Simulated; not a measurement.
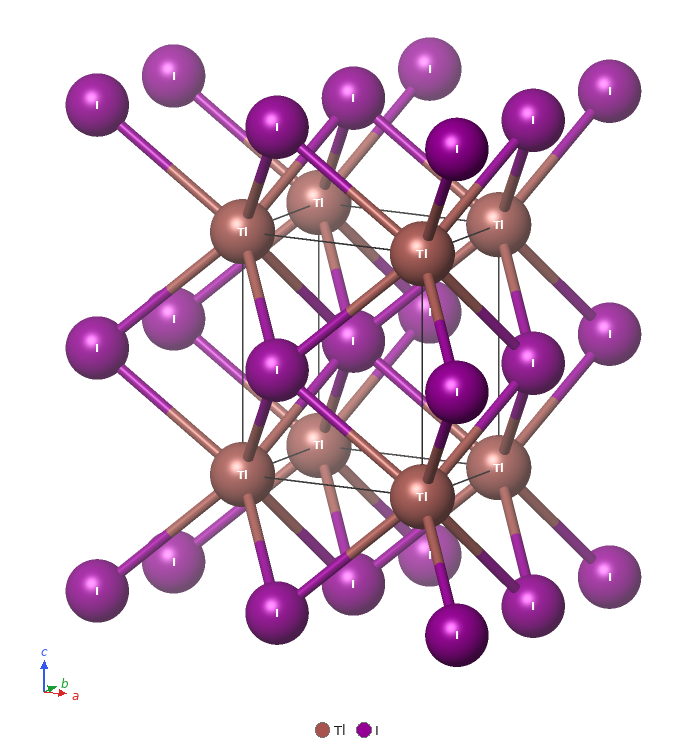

Drawn in the ball-and-stick manner and seen slightly off an axis. The edges of the simulation cell are marked. Some neighbours outside the box are added.

```xyz
2
Lattice="4.8226 0.0000 0.0000 -2.4113 4.1765 0.0000 0.0000 0.0000 4.4843" Properties=species:S:1:pos:R:3 pbc="T T T"
Tl    2.4113    4.1765    0.0000
I     0.0000    2.7844    2.2421
```

The numbers come from an electronic-structure code, DFT PBE, scalar-relativistic, plane waves, PAW, using a 420 eV plane-wave basis, a 6×6×6 sampling of the Brillouin zone, Gaussian smearing of 0.02 eV, no spin polarisation.

Question: State the Bader charges by element.

Answer: Tl +0.58 e; I -0.58 e.

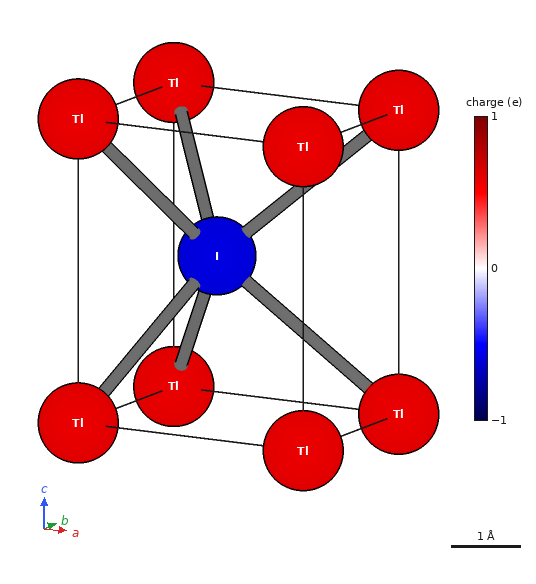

The atoms coloured by those charges.

Its origin is a structure type filled with these elements by a generator (whether the compound takes this form wasn't checked). Earlier steps of the study may have refined or changed the cell and positions. The program was used for an electronic-structure calculation on it.

Timing: the PBE single point behind this (2 atoms in its input) took 33 s of wall time on one thread of Arm Neoverse V1, with a peak memory of 0.4 GiB. Command: `dft run input.yaml --threads 1 --pin off --max-ram 2048MiB --backend cpu --events-out ev --progress --plain --runs-dir out`. The host was shared, and the program was a development build.
